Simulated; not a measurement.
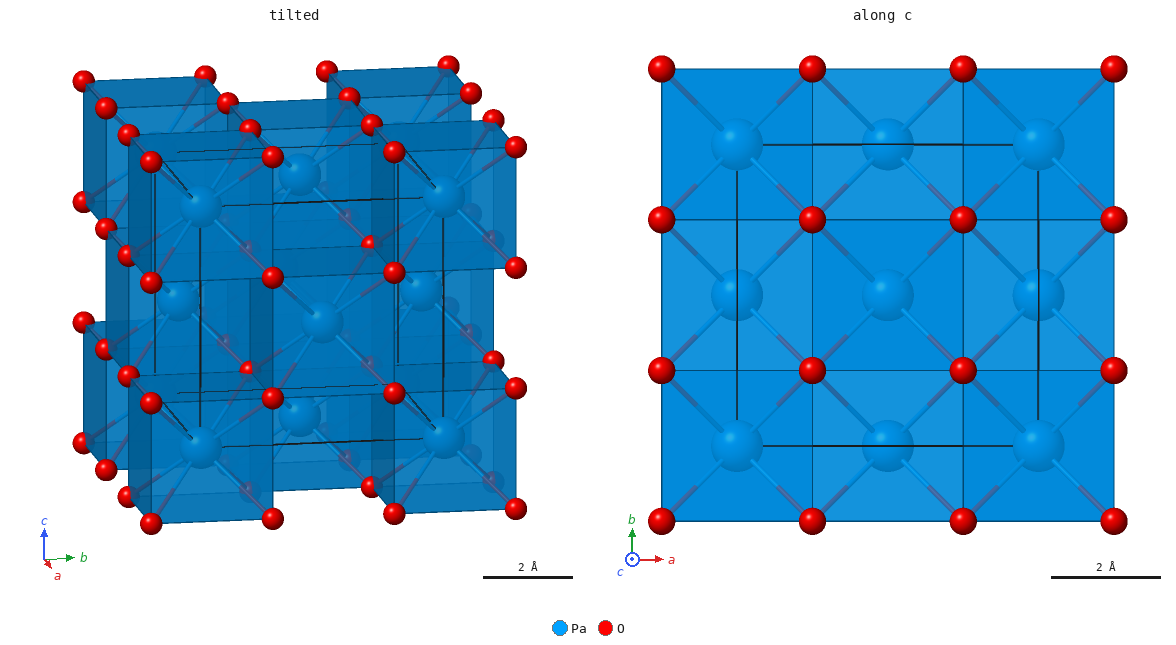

This polyhedral model is shown slightly off an axis and along the c axis. The lines enclose the conventional unit cell; boundary atoms appear with their images. A few atoms beyond the faces are included. Cell: a = 5.57 Å, b = 5.57 Å, c = 5.57 Å, α = 90.00°, β = 90.00°, γ = 90.00°.

Provenance: a structure type known for this compound. Earlier steps of the study may have refined or changed the cell and positions. A calculation with the program used it as input.

### Characterise what is shown.

The material is PaO2. Space group Fm-3m (No. 225), lattice face-centred cubic. Among the common structure types it is fluorite (CaF₂ type). Cell content 4 Pa, 8 O; Z = 4. The polyhedra are PaO8 cubes; they share edges. Each Pa has eight O in a cubic arrangement at about 2.4 Å. O bonds to four Pa in a tetrahedral arrangement at about 2.4 Å.

Electronic-structure method: DFT PBE+U, scalar-relativistic, plane waves, PAW. Parameters: a 420 eV plane-wave basis, k-points about 0.24 Å⁻¹ apart, Gaussian smearing of 0.05 eV, U_eff = 3.00 eV on Pa f, collinear spins.

### Which atoms carry magnetic moments in this run, and how do they order?

The state reached is antiferromagnetic. Sizes: Pa 0.8 μB; net moment 0.0 μB in the run's cell of 6 atoms.

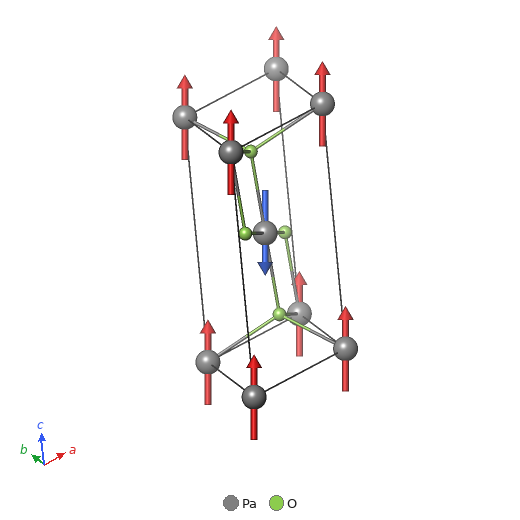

Site moments above 0.25 μB as arrows, small induced ones on non-metal atoms left out (red along the largest or up, blue against, purple across). The run's cell of 6 atoms is drawn in a reduced setting, so axes and origin can differ from the first picture.

### Metal or not?

A semiconductor at this level, with a gap of 1.76 eV on the k-mesh.

### Does this geometry sit at a stationary point of the energy?

No. The largest force is 0.11 eV/Å, on O. The pressure is -0.4 GPa, so the cell would contract. The stress isn't hydrostatic: its largest component is 1.4 GPa in size.

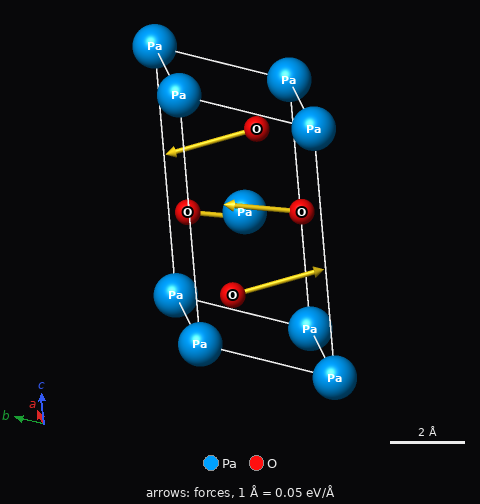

The forces as arrows. The run's cell of 6 atoms is drawn in a reduced setting, so axes and origin can differ from the first picture.

Timing: the run behind this (6 atoms in its input, 3 SCF iterations) took 16 s (wall time) on 2 threads (processor not recorded). The command was `dft run input.yaml --threads 2 --pin off --max-ram 2662MiB --backend cpu --events-out ev --progress --plain --runs-dir out`. The program was a development build.
